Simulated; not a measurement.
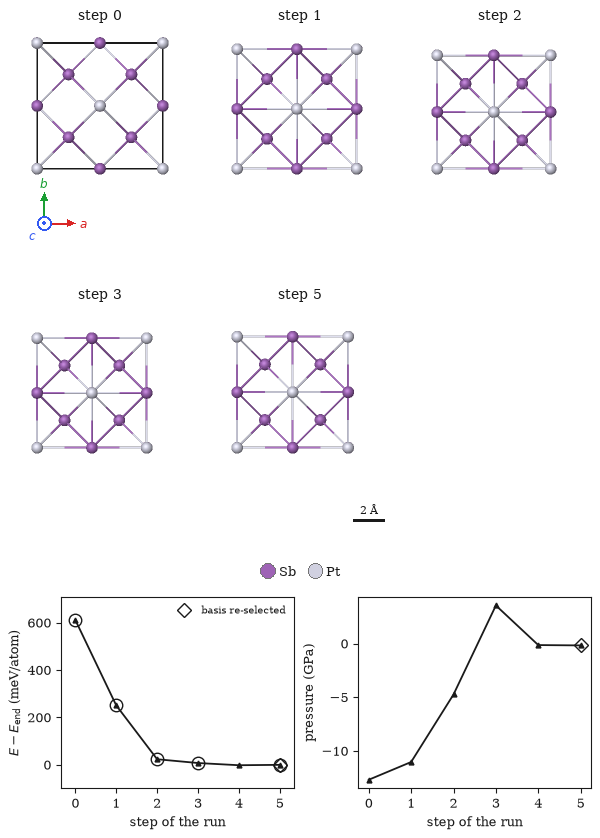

Frames of a relaxation of solid Sb$_{3}$Pt (a generated structure, set up in Fm-3m) (coarse preliminary run), marked on the history of the run. Style: ball-and-stick. Shown: the conventional cell (4 times the calculation's cell), along the c axis. Lengths and directions refer to the drawn axes.

The calculation used an electronic-structure code, DFT PBE, scalar-relativistic, plane waves, PAW.

The input:
```yaml
crystal:
  lattice:
    - [0.0, 4.08659459, 4.08659459]
    - [4.08659459, 0.0, 4.08659459]
    - [4.08659459, 4.08659459, 0.0]
  atoms:
    - { symbol: Sb, position: [0.5, 0.5, 0.5] }
    - { symbol: Sb, position: [0.25, 0.25, 0.25] }
    - { symbol: Sb, position: [0.75, 0.75, 0.75] }
    - { symbol: Pt, position: [0.0, 0.0, 0.0] }
basis:
  ecutwfc: 420
kpoints:
  mp_grid: { grid: [4, 4, 4] }
hamiltonian:
  xc: pbe
scf:
  occupations: { method: gaussian, width: 0.1 }
  lower_state_search: "off"
output:
  forces: true
  stress: true
  eigenvalues: true
relax:
  adjacent_minimum: "off"
  f_tol: 0.04
  max_steps: 70
  cell: { stress_tol: 0.4 }
```

Command:
```bash
dft run input.yaml --threads 1 --pin off --max-ram 2048MiB --backend cpu --events-out ev --progress --plain --runs-dir out
```

**Describe the path.**

The energy falls by 612 meV per atom in 4 accepted moves (5 points after the start). All forces vanish by symmetry, so only the cell relaxes. The pressure goes from −12.68 to −0.17 GPa. The SCF was repeated once at an unchanged geometry on a basis and grid sized afresh for the cell, which shifted the energy by 1.6 meV per atom at most. No atom moves by more than 0.005 Å relative to the cell. The drawn cell changes as follows: a = b = c 8.173 → 7.221 Å (−11.6 %); the volume changes by −31.0 %. Among the contacts that change: Sb1–Pt4 4.087 → 3.611 Å, Sb2–Pt4 3.539 → 3.127 Å, Sb1–Sb2 3.539 → 3.127 Å. The space group stays Fm-3m (No. 225). Cost: 10 s on 1 thread of Intel(R) Xeon(R) Platinum 8488C (Sapphire Rapids) (shared host), peak memory 0.54 GiB. Energy changes below include the shifts from bases selected anew. From step 0 to 1: volume −13.9 %, energy −361 meV per atom. From step 1 to 2: volume −14.6 %, energy −227 meV per atom. From step 2 to 3: volume −9.9 %, energy −16.0 meV per atom. From step 3 to 5: volume +4.1 %, energy −7.7 meV per atom.
